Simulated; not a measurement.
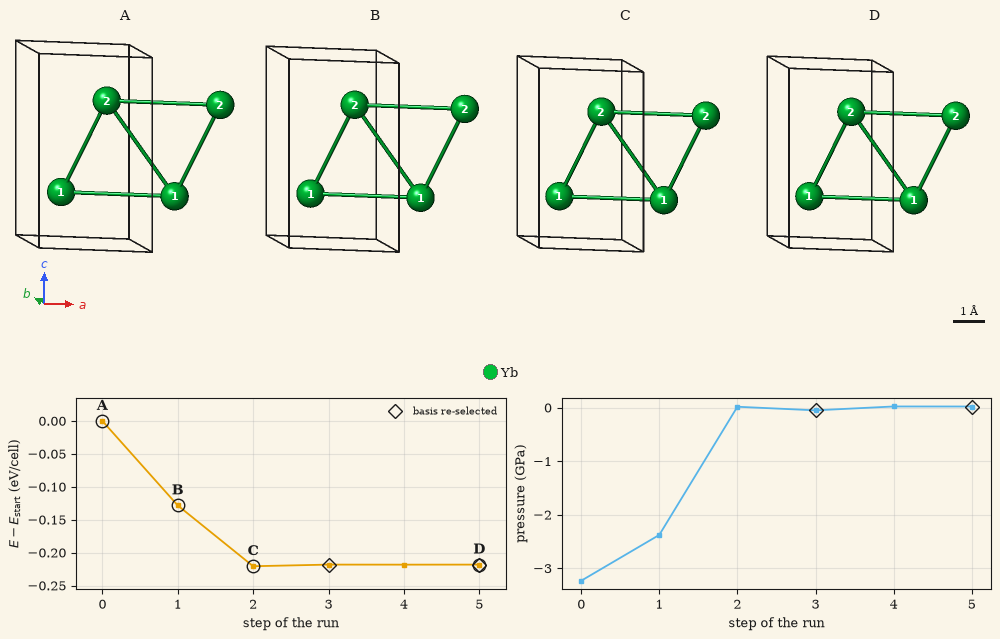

Frames of a relaxation of solid Yb (a generated structure, set up in P6_3/mmc), marked on the history of the run. Style: ball-and-stick. Shown: the cell of the calculation, repeated 2 × 1 × 1 with one cell outlined, slightly off an axis.

Phase: hcp.

Theory: DFT, PBEsol, plane waves (420 eV) with PAW, scalar-relativistic. (plane-wave cutoff 420 eV; k-point mesh 9 × 9 × 5; occupations fermi dirac; smearing width 0.1 eV; no spin polarisation; cell and atoms relaxed; force threshold 0.01 eV/Å; at most 60 steps)

Question: What happens along the run?

Answer: No atom moves by more than 0.005 Å relative to the cell. The volume changes by −21.8 %, with a = b 3.879 → 3.568 Å (−8.0 %), c 6.335 → 5.854 Å (−7.6 %). Some distances before and after: Yb1–Yb1 3.879 → 3.568 Å, Yb1–Yb2 3.879 → 3.579 Å. The space group stays P6_3/mmc (No. 194). The energy falls by 0.218 eV per cell of the calculation in 3 accepted moves (5 points after the start). All forces vanish by symmetry, so only the cell relaxes. Pressure: −3.23 GPa at the start and 0.02 GPa at the end. At 2 points the geometry stayed and the basis and grid were re-selected for the new cell (energy shift of 2.5 meV per cell of the calculation at most each time). The program noted that a PAW file was made for another functional than the run's. Energy changes below include the shifts from bases selected anew. From step 0 to 1: volume −8.6 %, energy −0.128 eV per cell of the calculation. From step 1 to 2: volume −14.1 %, energy −92.3 meV per cell of the calculation. From step 2 to 5: volume −0.3 %, energy +2.5 meV per cell of the calculation.

```csv
step,"E − E(0), meV/atom","pressure, GPa","volume, Å³/atom",note
0,0.00,-3.23,41.281,
1,-64.14,-2.38,37.724,
2,-110.28,0.02,32.389,
3,-109.04,-0.05,32.389,"same geometry, new basis"
4,-109.08,0.02,32.276,
5,-109.05,0.02,32.276,"same geometry, new basis"
```

Limits of the set-up: 4f states are treated without a Hubbard U.

Cost: the PBEsol relaxation behind this (2 atoms in its input) took 16 s of wall time on 2 threads of Arm Neoverse V1. The host was shared, so the time is rough. The program was a development build.
